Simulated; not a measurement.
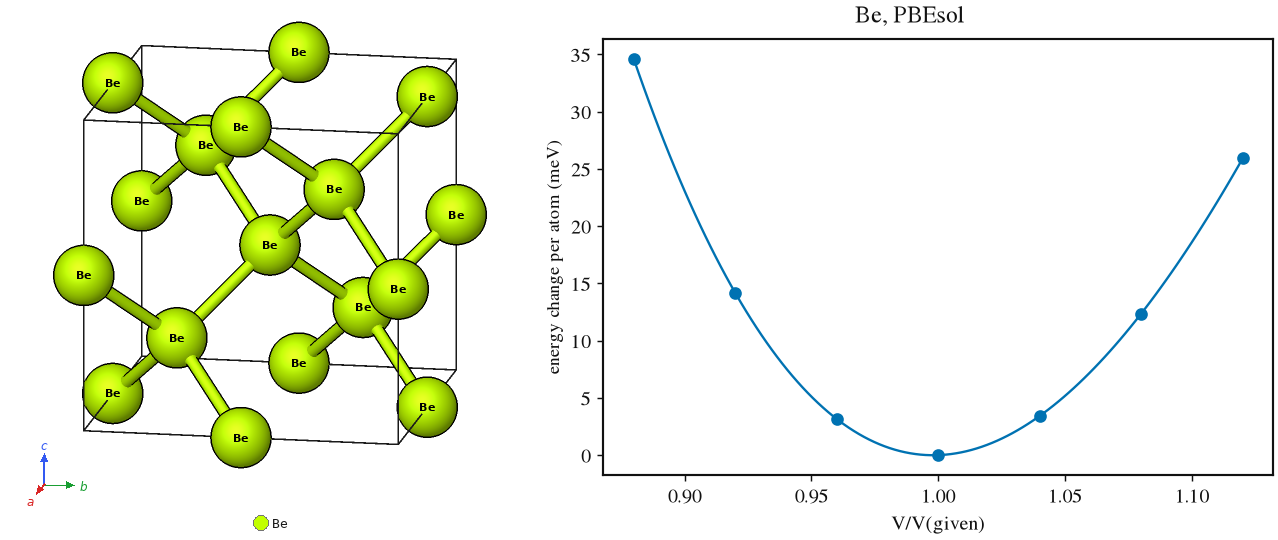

The figure shows the energy change per atom against V/V(given) for Be, space group Fd-3m (No. 227). The conventional cell is drawn beside the plot.

Structure:
```yaml
crystal:
  lattice:
    - [0.00000, 2.43764, 2.43764]
    - [2.43764, 0.00000, 2.43764]
    - [2.43764, 2.43764, 0.00000]
  atoms:
    - { symbol: Be, position: [0.12500, 0.12500, 0.12500] }
    - { symbol: Be, position: [0.87500, 0.87500, 0.87500] }
```

Computed with an electronic-structure code: plane-wave DFT, scalar-relativistic PAW made under PBE with cores redone for the functional, no dispersion; the given relaxed cell is scaled uniformly, energy at zero smearing counts from the unscaled cell, pressure at the given Fermi-Dirac smearing is positive in compression. Level: PBEsol, no spin polarisation.

- wave cutoff: 420 eV
- smearing width: 0.1 eV
- k mesh: 13×13×13

V(given) is 14.48 Å³/atom.

From this curve and the settings, what does the calculation give for the pressure at the same points?

The pressure falls from 7.16 GPa at V/V(given) 0.88 to −4.26 GPa at 1.12, and changes sign near 1.00.

```
V/V(given)  pressure (GPa)
      0.88            7.16
      0.92            4.32
      0.96            1.95
      1.00           -0.03
      1.04           -1.69
      1.08           -3.09
      1.12           -4.26
```

Timing: 7 timed runs behind this (PBEsol equation of state; inputs of 2 atoms) needed 0.6 to 0.78 s of wall time each (median 0.64 s), on 2 threads (processor not recorded). The program was a development build.
